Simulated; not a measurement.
# Single-point calculation of Sn24O47H (charge −1) (part 2 of 2)

Continued. System: Sn24O47H (defect cell, 72 atoms in the cell, total charge −1). Method: DFT, HSE06, PAW, plane waves; cutoff 420 eV, 1×1×1 k-mesh, Fermi–Dirac smearing of 0.01 eV.

```
hybrid outer 2: dexx = +1.224e-5 eV, tail = 3.32e-7 eV, Δε = 3.90e-3 eV (about 9.99e-5 eV left of the loop's levels), ΔF = 7.07e-3 eV/Å (tail 8.91e-4)
WARN: the filled states extend beyond the cell (their overlap across the Brillouin zone is 0.021, against 0 in a metal and nearly 1 for localised states). With one k-point a hybrid's gap, moments and forces can then be wrong. Use a denser k-mesh, or a larger cell for a defect
NSCF: frozen V_eff on 1 k-points
hybrid SCF converged: 2 outer / 12 inner (+7 warm-up), last move |dexx| = 1.22e-5 eV, tail = 3.32e-7 eV
Stability not checked: this state was not tested for a lower state beside it, because the functional holds exact exchange (a hybrid, or Hartree-Fock), whose exchange loop this test does not read (fock_operator; see scf.lower_state_search)
Free energy (F): -171341.279155 eV
Harris-Foulkes:  -171341.279155 eV  (|F-HF|=4.02e-9)
Internal energy: -171341.279155 eV  (E = F + TS)
E sigma→0 (E₀):  -171341.279155 eV
Fermi energy:    11.996733 eV
--- Per-component energies (eV) ---
  E_band       = -2825.915016
  E_kinetic    = 12875.218509
  E_local      = -34836.044974  (includes V_loc(G=0)·N_el)
  E_nonlocal   = 1491.378076
  E_hartree    = 18142.895235
  E_xc         = -9951.243970
  E_vxc        = -5329.243066  (∫ρ·V_xc dr)
  E_exx        = -1807.844165  (= α·E_x^exact, valence–valence)
  E_paw        = -107952.290084  (= ΣΔE_a)
  E_vpaw       = -9697.428161  (= ΣTr[D̂ρ^β])
  E_aug_tail   = 0.114346  (compensation charges beyond the density's cutoff)
  E_ewald      = -49308.422025
  E_core_change = 4.959937  (= ΣΔE_core)
  E_smearing   = -0.000000  (= −TS)
  E_closure    = -0.000040  (closes the sum)
  E_deformation_potential = -17.410640  (in the stress; not in F)
  Σ components = -171341.279155   (vs F -171341.279155, Δ=0.00e0)
--- Forces (eV/Å), atoms counted from 1 ---
  atom   1  Sn     0.01443692    -0.00539891     0.00835333
  atom   2  Sn     0.00300017     0.00861432    -0.03338583
  atom   3  Sn     0.00527938     0.01406880     0.02581798
  atom   4  Sn    -0.01051940    -0.01730346     0.00274679
  atom   5  Sn     0.01347777     0.00346576    -0.01742391
  atom   6  Sn     0.01056908    -0.00022289     0.01428868
  atom   7  Sn    -0.00552298     0.02918830     0.01544119
  atom   8  Sn    -0.02392378     0.01118881    -0.02738635
  atom   9  Sn    -0.01273081     0.01287952     0.01000450
  atom  10  Sn     0.00470506    -0.02107233     0.01272632
  atom  11  Sn    -0.08698136     0.07449984    -0.17103043
  atom  12  Sn    -0.09875888     0.07188632     0.16275279
  atom  13  Sn    -0.02155917    -0.04860766    -0.01729886
  atom  14  Sn     0.00015298    -0.04789009    -0.00839954
  atom  15  Sn    -0.02296024    -0.03742855     0.02497436
  atom  16  Sn     0.00128830     0.02696653    -0.00318019
  atom  17  Sn    -0.01475981     0.03704987    -0.01189115
  atom  18  Sn     0.00014029     0.02444149     0.01487399
  atom  19  Sn    -0.00694935    -0.01252049    -0.03576700
  atom  20  Sn     0.15527499    -0.17112006    -0.00553839
  atom  21  Sn    -0.00625558    -0.01683072     0.04477692
  atom  22  Sn     0.02181216     0.03682173    -0.01358343
  atom  23  Sn     0.01463154     0.02559929    -0.01810122
  atom  24  Sn     0.02274563     0.04294333     0.03378837
  atom  25  O      0.02240126     0.02914337    -0.01066280
  atom  26  O      0.02392678     0.02046840     0.02001540
  atom  27  O      0.04065744     0.02735574    -0.02600827
  atom  28  O      0.01822502     0.01811770    -0.00364213
  atom  29  O      0.00788450     0.02165090     0.00429491
  atom  30  O      0.00884960     0.01517398    -0.01310720
  atom  31  O      0.03220033     0.02381172    -0.02429339
  atom  32  O      0.09233945     0.05489416     0.06326735
  atom  33  O      0.06978847     0.05905765    -0.05753563
  atom  34  O      0.00613684    -0.00461356    -0.01197199
  atom  35  O     -0.02382139    -0.03381210     0.00925606
  atom  36  O     -0.03464008    -0.02553998    -0.02149023
  atom  37  O     -0.00273592    -0.01127839    -0.00965739
  atom  38  O     -0.00435496     0.05272188     0.03027589
  atom  39  O      0.01888027     0.02943988    -0.00250701
  atom  40  O     -0.02238512    -0.03662658     0.00144620
  atom  41  O     -0.02244734    -0.02131113     0.01751186
  atom  42  O     -0.03107809    -0.02387967    -0.00548588
  atom  43  O     -0.02223079    -0.01678587    -0.01212799
  atom  44  O     -0.03342036    -0.06075994     0.07935092
  atom  45  O     -0.03293854    -0.07435227    -0.05587769
  atom  46  O     -0.02619637    -0.03325328    -0.00024720
  atom  47  O     -0.02008917    -0.03113901     0.02637356
  atom  48  O     -0.02165505    -0.02504969    -0.00864619
  atom  49  O     -0.01296819     0.02674905     0.00681015
  atom  50  O     -0.01202343     0.03527421    -0.00026934
  atom  51  O     -0.01927244     0.04588086    -0.00349991
  atom  52  O     -0.00185075     0.00642202     0.02579597
  atom  53  O     -0.02256354     0.00432250     0.00463023
  atom  54  O     -0.00790053     0.00697211    -0.02870141
  atom  55  O     -0.04427794     0.03936603     0.03573948
  atom  56  O     -0.03081052     0.04425581    -0.03914974
  atom  57  O     -0.01526657    -0.00113001     0.00180492
  atom  58  O     -0.02408527    -0.00154487     0.00862457
  atom  59  O     -0.02873121     0.00628130    -0.01149698
  atom  60  O      0.01363451    -0.01728754     0.00741046
  atom  61  O      0.03243634    -0.02412251     0.00902904
  atom  62  O      0.01560659    -0.02668082    -0.01144852
  atom  63  O      0.01782435    -0.01832531     0.03121814
  atom  64  O      0.09843023    -0.09063618     0.00206909
  atom  65  O      0.01982035    -0.03406704    -0.03034309
  atom  66  O      0.00687151    -0.00879356     0.00442606
  atom  67  O     -0.03093907     0.03287023    -0.00248691
  atom  68  O      0.00929967    -0.01278277    -0.00678715
  atom  69  O      0.00966521    -0.00458554     0.00774168
  atom  70  O      0.01291950    -0.03864101     0.00690294
  atom  71  O      0.01718804     0.00176171    -0.01500882
  atom  72  H     -0.00298881     0.03389628     0.00093933
  max |Σ_I F_I| component: 1.08e-4 eV/Å
--- Charged-cell corrections in eV (Makov–Payne, q = -1.000 e, ε = 12.000) ---
  F (periodic)     = -171341.279155  (uncorrected; the corrections below are reported, never added to it)
  E_corr1          = +0.177863  (monopole, q²α_M/2εL)
  F Makov-Payne    = -171341.101292  (F + E_corr1; no measured alignment; for a localised charge, not one spread in a band: unchecked)
--- Band table (eV) ---
  k-point 0: bands = ["-14.6510", "-14.5725", "-14.5691", "-14.4984", "-14.4763", "-14.4489", "-14.4024", "-14.3805", "-14.3621", "-14.3583", ... 172 levels left out ..., "1.3768", "1.5063", "1.7018", "1.8748", "2.0194", "2.1222", "2.1861", "2.4665", "2.5596", "2.8346", "2.9555", "2.9648", "3.0062", "3.0212", "3.0416", "3.0810", "3.1726", "3.2149", "3.2766", "3.3138", "3.3619", "3.4882", "3.5959", "3.6322", "3.6864", "3.7497", "3.8010", "3.8827", "3.8996",
      "3.9245", "3.9468", "4.0429", "4.0586", "4.1169", "4.1682", "4.2113", "4.3033", "4.3113", "4.4458", "4.4966", "4.5038", "4.5552", "4.5936", "4.6124", "4.6947", "4.7483", "4.7676", "4.7763", "4.8041", "4.8480", "4.9349", "4.9650", "5.0662", "5.1966", "5.2736", "5.3031", "5.3338", "5.3656", "5.4626", "5.4710", "5.5090", "5.5762", "5.6445", "5.7516", "5.7868", "5.8767", "5.8892", "5.9449", "5.9951",
      "6.0465", "6.0838", "6.1146", "6.1430", "6.1643", "6.1840", "6.2201", "6.2524", "6.2772", "6.3062", "6.3336", "6.3893", "6.4245", "6.4955", "6.5374", "6.5544", "6.5725", "6.5791", "6.6000", "6.6146", "6.6287", "6.6374", "6.6527", "6.6814", "6.6922", "6.7024", "6.7413", "6.7527", "6.7859", "6.7992", "6.8260", "6.8375", "6.8430", "6.8519", "6.8643", "6.8820", "6.8983", "6.9216", "6.9270", "6.9570",
      "6.9709", "6.9882", "6.9972", "7.0170", "7.0699", "7.0927", "7.0964", "7.1302", "7.1606", "7.1688", "7.2025", "7.2331", "7.2629", "7.2848", "7.3119", "7.3286", "7.3368", "7.6386", "11.4877", "12.5058", "12.7587", "13.4372", "13.6543", "13.7813", "14.0429", "14.4933", "14.5438", "14.6094", "14.7546", "14.7715", "14.9019", "15.0083", "15.1522", "15.2684", "15.3836", "15.5062", "15.6810", "15.7881", "15.8694", "16.0792",
      "16.1729", "16.4018", "16.4285", "16.5069", "16.5769", "16.8225", "16.8889", "16.9732", "17.1156", "17.1873", "17.5650", "17.7563", "17.8587", "17.9195", "18.0188", "18.1073", "18.3182", "18.3455", "18.3987", "18.4154", "18.4354", "18.5017", "18.5511", "18.5997", "18.6449", "18.7193", "18.8196", "18.9291", "19.3263", "19.3644", "19.4124", "19.5874", "19.7628", "19.8465", "20.0773", "20.1459", "20.1775", "20.2637", "20.3599", "20.3711",
      "20.4063", "20.5483", "20.5630", "20.6330", "20.7015", "20.7699", "20.7820", "20.8936", "20.9254", "21.0111", "21.0414"]
--- Löwdin populations: 72 sites ---
  site symbol       q [e]
     0     Sn     12.2112
     1     Sn     12.2065
     2     Sn     12.2064
     3     Sn     12.2121
     4     Sn     12.2059
     5     Sn     12.2073
     6     Sn     12.2119
     7     Sn     12.2066
     8     Sn     12.2057
     9     Sn     12.2051
    10     Sn     12.2713
    11     Sn     12.2728
    12     Sn     12.2169
    13     Sn     12.2102
    14     Sn     12.2088
    15     Sn     12.2075
    16     Sn     12.2001
    17     Sn     12.2075
    18     Sn     12.2107
    19     Sn     12.2529
    20     Sn     12.2114
    21     Sn     12.2090
    22     Sn     12.2100
    23     Sn     12.2171
    24      O      6.8577
    25      O      6.8576
    26      O      6.8576
    27      O      6.8574
    28      O      6.8588
    29      O      6.8584
    30      O      6.8558
    31      O      6.8502
    32      O      6.8517
    33      O      6.8559
    34      O      6.8583
    35      O      6.8546
    36      O      6.8560
    37      O      6.8544
    38      O      6.8585
    39      O      6.8575
    40      O      6.8585
    41      O      6.8588
    42      O      6.8559
    43      O      6.8518
    44      O      6.8504
    45      O      6.8576
    46      O      6.8575
    47      O      6.8575
    48      O      6.8537
    49      O      6.8576
    50      O      6.8541
    51      O      6.8547
    52      O      6.8572
    53      O      6.8548
    54      O      6.8479
    55      O      6.8479
    56      O      6.8541
    57      O      6.8578
    58      O      6.8537
    59      O      6.8542
    60      O      6.8580
    61      O      6.8553
    62      O      6.8545
    63      O      6.8468
    64      O      6.8546
    65      O      6.8547
    66      O      6.8603
    67      O      6.8546
    68      O      6.8552
    69      O      6.8579
    70      O      6.8541
    71      H      1.2887
  spilling = 0.005361 (of n_electrons = 620.000000)
```

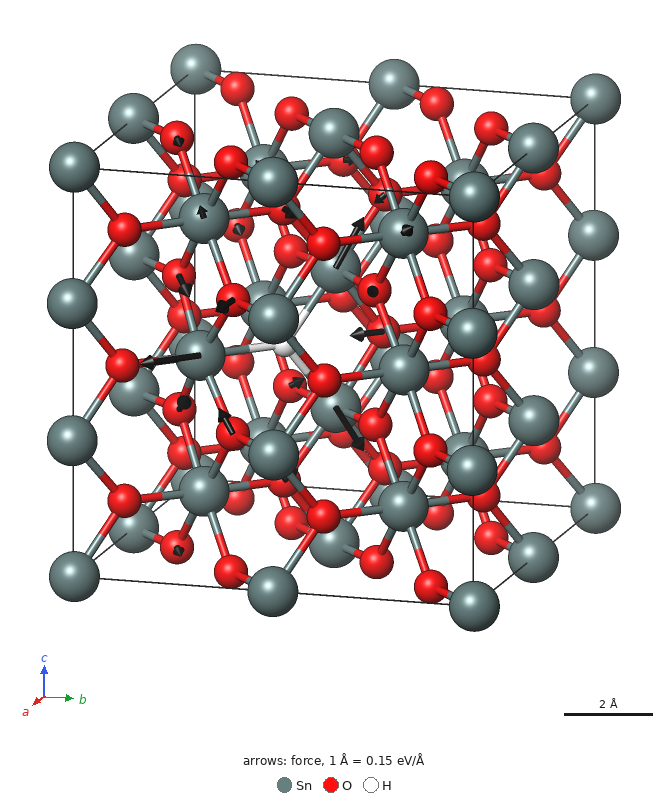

*Forces on the atoms as black arrows (ball-and-stick view of the cell of the calculation, seen slightly off an axis); the smallest are left out.*

The largest act on Sn20 (0.23 eV/Å); Sn11 (0.21 eV/Å); Sn12 (0.20 eV/Å); O64 (0.13 eV/Å), among others. Atoms are counted from 1 in the order of the input and aren't labelled in the picture. 

**Summary**

- outcome: converged
- electrons treated: 620
- free energy: −171341.2792 eV
- Fermi energy: 11.997 eV
- largest force (length of the vector): 0.231 eV/Å
- wall time: 8.3 min (CPU time 65 min)
- peak memory: 6.2 GiB

**Remarks**

The program warns: the gap may close elsewhere in the zone. The k-point mesh may be coarse for a cell of this size, so the results may not be converged.
